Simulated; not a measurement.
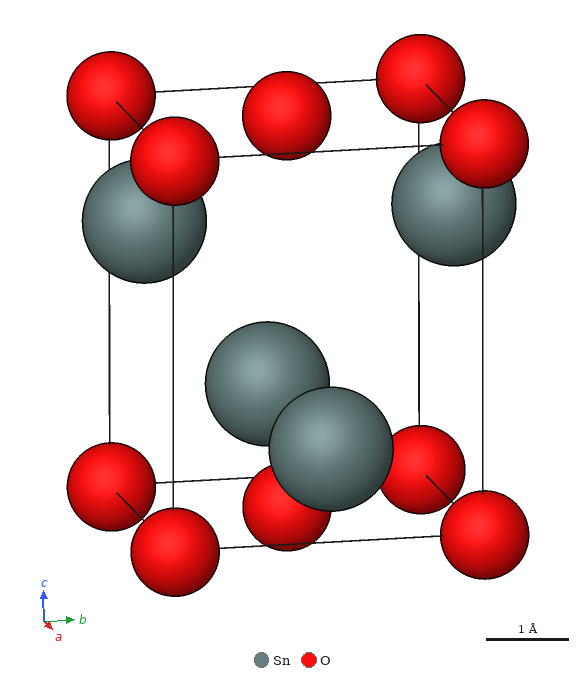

The image is a spheres-only drawing of a crystal, viewed slightly off an axis. The edges of the simulation cell are marked.

```
CELL_PARAMETERS angstrom
3.90440 -0.03025 -0.00837
-0.03025 3.87671 0.01894
-0.01065 0.02409 4.88703
ATOMIC_POSITIONS crystal
Sn 0.99750 0.51069 0.23718
Sn 0.51349 0.00760 0.76187
O 0.97660 0.01059 0.99230
O 0.51440 0.46745 0.01111
```

Run with an electronic-structure code, DFT, PAW plane waves, revPBE and these settings: 420 eV cutoff, a 5×5×4 grid in reciprocal space, Fermi-Dirac smearing of 0.073 eV, no spin polarisation.

**What does a Bader analysis give?**

Sn +1.27 e; O -1.27 e.

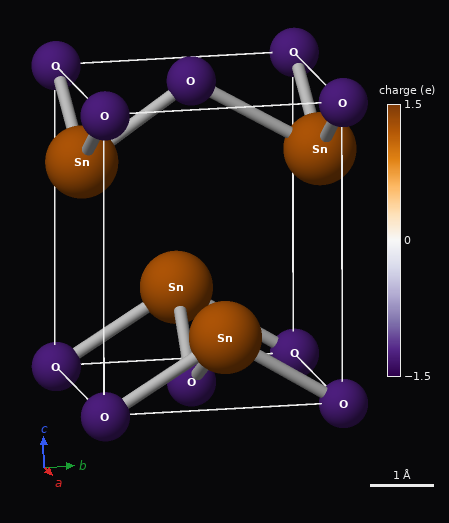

The atoms coloured by those charges.

The geometry is that of a known structure type with the cell strained and the atoms shaken on purpose, without relaxation. The program was used for an electronic-structure calculation on it.

At this level of theory the cell isn't at rest (force components up to 1.1 eV/Å), so its distances can differ from those at equilibrium, the more so the softer the solid.

Run time: the run behind this (4 atoms in its input) took 38 s of wall time on 2 threads (processor not recorded). The program was a development build.
